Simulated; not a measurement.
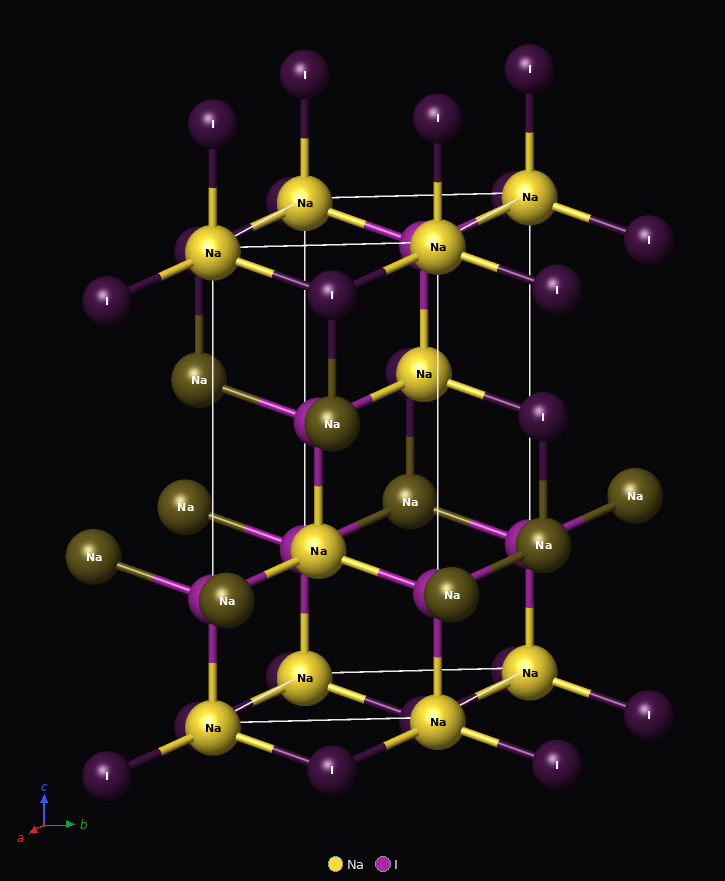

The crystal in a ball-and-stick representation, seen slightly off an axis. The conventional unit cell is drawn as a box. Outside the box, the atoms bonded to those within are drawn, in fainter colours.

NaI, space group R3m (No. 160), a = 5.280 Å, b = 5.280 Å, c = 11.423 Å, α = 90.00°, β = 90.00°, γ = 120.00°. The starting point was a structure type filled with these elements by a generator (whether the compound takes this form wasn't checked). The cell was then strained or its atoms displaced on purpose. It was run through an electronic-structure code as a DFT input.

This one geometry was computed with an electronic-structure code (DFT, plane waves, PAW) at three levels of theory: PBE, HSE06 and r2SCAN. It was relaxed with r2SCAN and then strained.

### How does the band gap change with the level of theory?

PBE: a gap of 3.51 eV, direct; r2SCAN: a gap of 4.09 eV, direct; HSE06: a gap of 4.48 eV, direct.

### Collect the results in a table.

| level | cutoff (eV) | k-mesh of the run's cell | gap (eV) | pressure (GPa) |
| --- | --- | --- | --- | --- |
| PBE | 420 | 6×6×6 | 3.51 | -0.1 |
| HSE06 | 420 | 4×4×4 | 4.48 | -0.3 |
| r2SCAN | 500 | 6×6×6 | 4.09 | -0.5 |

Gaps are taken on the k-mesh, the band path or extra points of each run.

Wall time of the runs with 2 atoms in the input: PBE single point, 1.6 s; r2SCAN single point, 3.3 s; HSE06 single point, 20 s. They ran on 4 threads of Arm Neoverse V2. Each time covers all that its run computed. The hosts were shared, so the times are rough. The program was a development build.
